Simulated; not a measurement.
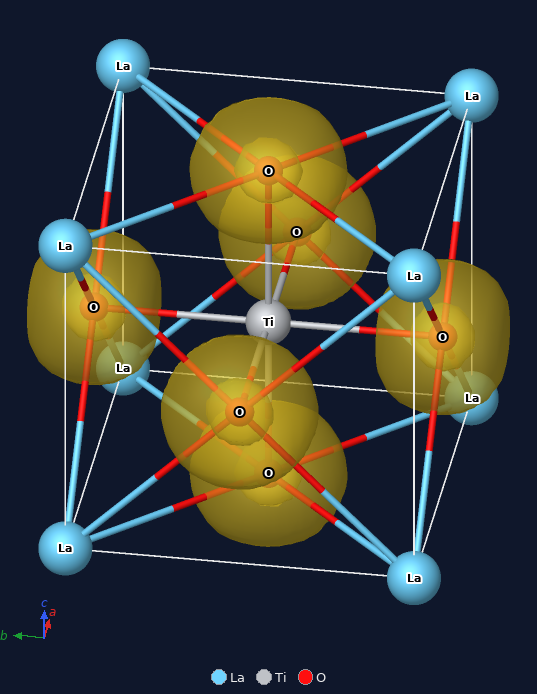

Figure. LaTiO3. Isosurface of the electron localisation function at 0.7 (yellow), seen at an oblique angle. Core shells and regions of very low density are left out. Sticks mark near contacts.

Space group Pm-3m; a generated structure, not necessarily the stable one; built by placing these elements on a known structure type; computed pressure about −2 GPa in this cell.

All numbers below come from an electronic-structure code, Kohn-Sham DFT of a periodic cell, PBE, built-in PAW.

```
La Ti O
1.0
     3.97159    0.00000    0.00000
     0.00000    3.97159    0.00000
     0.00000    0.00000    3.97159
La Ti O
1 1 3
Direct
  0.00000 0.00000 0.00000
  0.50000 0.50000 0.50000
  0.00000 0.50000 0.50000
  0.50000 0.50000 0.00000
  0.50000 0.00000 0.50000
```

Where are the electrons localised?

Answer. The ELF exceeds this value in three regions wrapped around O (the valence shell of each), counted in one cell of 5 atoms. Any copies at cell faces, edges or corners count once.

Values along some short contacts:
Ti–O (1.99 Å): the ELF peaks at about 0.85 in the valence shell of O, 0.6 Å from its nucleus, and is about 0.15 at the midpoint; no localised pair shows between them. La–O (2.81 Å): the ELF is about 0.10 at the midpoint: no localised pair shows between them.

Metal or insulator at this level of theory?

Answer. It has no gap at the Fermi level in this calculation; for some compounds with open d or f shells that is a failure of the functional, or of the magnetic order tried, and not a property.

The PBE single point behind this (5 atoms in its input) took 1.2 s of wall time on 2 threads of Intel Xeon 6975P-C (Granite Rapids), with a peak memory of 0.41 GiB. Command: `dft run input.yaml --threads 2 --pin off --max-ram 5120MiB --backend cpu --events-out ev --progress --plain --runs-dir out`. The host was shared, so the time is rough. The program was a development build.
